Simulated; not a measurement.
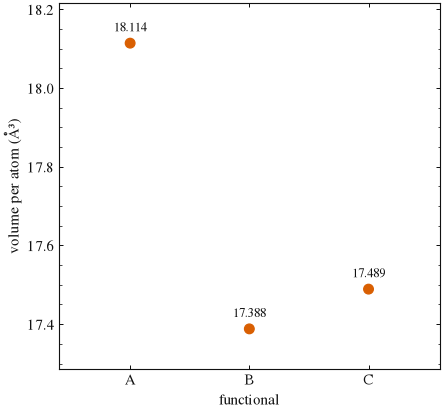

The picture above shows the volume per atom by functional for WS₂. The labels are replaced by letters. In alphabetical order the cases are: PBE-D3(BJ); PBE-D4; r2SCAN+rVV10.

Computed with an electronic-structure code: relaxed lattice of one prototype by several density functionals, zero stress, symmetry kept, spin-unpolarised plane waves.

```tsv
setting	value
prototype	3R (MoS2) bulk
atoms in cell	3
periodic directions	3
```

Which letter stands for which functional?

A: r2SCAN+rVV10 (18.1 Å³); B: PBE-D3(BJ) (17.4 Å³); C: PBE-D4 (17.5 Å³).

Run times: 3 timed runs behind this (inputs of 3 atoms) took 19 s to 2.5 min of wall time each, on 2 threads of Arm Neoverse N1. The hosts were shared, so the times are rough. The program was a development build.
